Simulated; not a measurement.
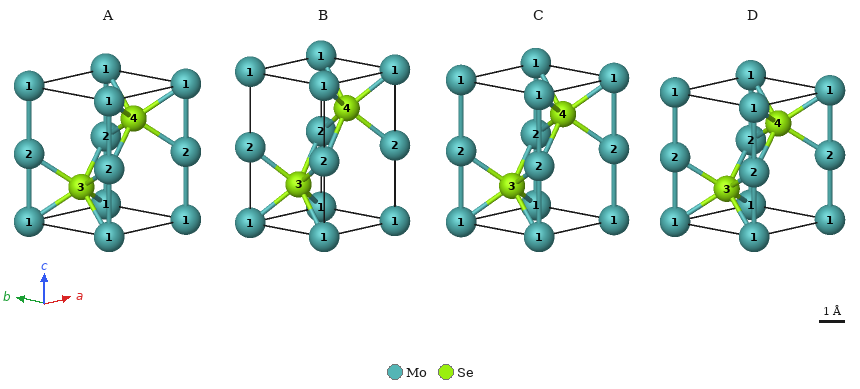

4 geometries from one relaxation of solid MoSe (built on the nickel arsenide type) (coarse preliminary run), in shuffled order. A ball-and-stick model of the cell of the calculation, seen from a free direction.

These are results of an electronic-structure code, DFT PBEsol, scalar-relativistic, plane waves, PAW, not measurements. Set-up: plane-wave cutoff 420 eV; k-point mesh 6 × 6 × 4; occupations gaussian; smearing width 0.1 eV; collinear spin; cell and atoms relaxed; force threshold 0.05 eV/Å; at most 80 steps.

**Put them in the order of the run, from the start to the converged end.**

D, A, C, B. They are steps 0, 1, 2, 7, at +0.702 eV per cell of the calculation, +0.464 eV per cell of the calculation, +0.224 eV per cell of the calculation relative to the last. After 5 accepted moves (7 points after the start) the energy has fallen by 0.702 eV per cell of the calculation. All forces vanish by symmetry, so only the cell relaxes. The pressure goes from 12.71 to 0.19 GPa. The line search rejected the trial step at point 5 of the run, counted from 0. At 1 point the geometry stayed and the basis and grid were re-selected for the new cell (energy shift of 5.8 meV per cell of the calculation at most each time). No atom moves by more than 0.005 Å relative to the cell. The drawn cell changes as follows: a = b 3.631 → 3.390 Å (−6.6 %), c 5.628 → 6.574 Å (+16.8 %); the volume changes by +1.8 %. Near-neighbour distances that change, for instance: Mo1–Mo2 2.814 → 3.287 Å, Mo1–Se3 2.525 → 2.556 Å. Bond angles that change, for instance: Mo1–Se3–Mo2 67.7° → 80.0°, Se3–Mo1–Se4 88.0° → 96.9°, Mo1–Se3–Mo1 92.0° → 83.1°. The space group stays P6_3/mmc (No. 194). The program noted that the starting moments weren't kept.

A run of the PBEsol cell relaxation behind this (4 atoms in its input) took 1.8 min of wall time on one thread of AMD EPYC (Zen 3), with a peak memory of 0.44 GiB. Command: `dft run input.yaml --threads 1 --pin off --max-ram 2560MiB --backend cpu --events-out ev --progress --plain --runs-dir out`. The host was shared, so the time is rough. The program was a development build.
